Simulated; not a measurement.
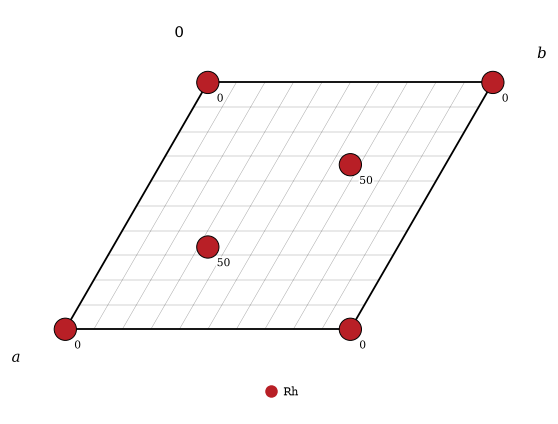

Plan of a unit cell projected along c (a down the page, b across); the numbers are heights in hundredths of c, and atoms on the cell's edges are repeated. The grid marks tenths of a and b. Source: the end point of a relaxation with the program, DFT, r2SCAN, plane waves (500 eV) with PAW, scalar-relativistic; the starting structure was generated, so it need not be a known form of this composition. All values are computed from the atomic coordinates in the standard setting (tolerance 0.002 Å).

a = 4.327 Å, b = 4.327 Å, c = 2.658 Å, α = 90.00°, β = 90.00°, γ = 120.00°.

Question: What does the cell contain?

Answer: 3 Rh: Rh, Z = 3.

Question: Which space group?

Answer: No. 191, P6/mmm, primitive hexagonal.

Question: Give the fractional coordinates of all atoms, to two places.

Answer:
```tsv
atom	x	y	z
Rh	0.00	0.00	0.00
Rh	0.33	0.67	0.50
Rh	0.67	0.33	0.50
```

Run time: a run of the r2SCAN relaxation behind this (3 atoms in its input) took 57 s (wall time) on 2 threads of Intel Xeon 6975P-C (Granite Rapids), with a peak memory of 0.63 GiB. The host was shared with other jobs. The program was a development build.
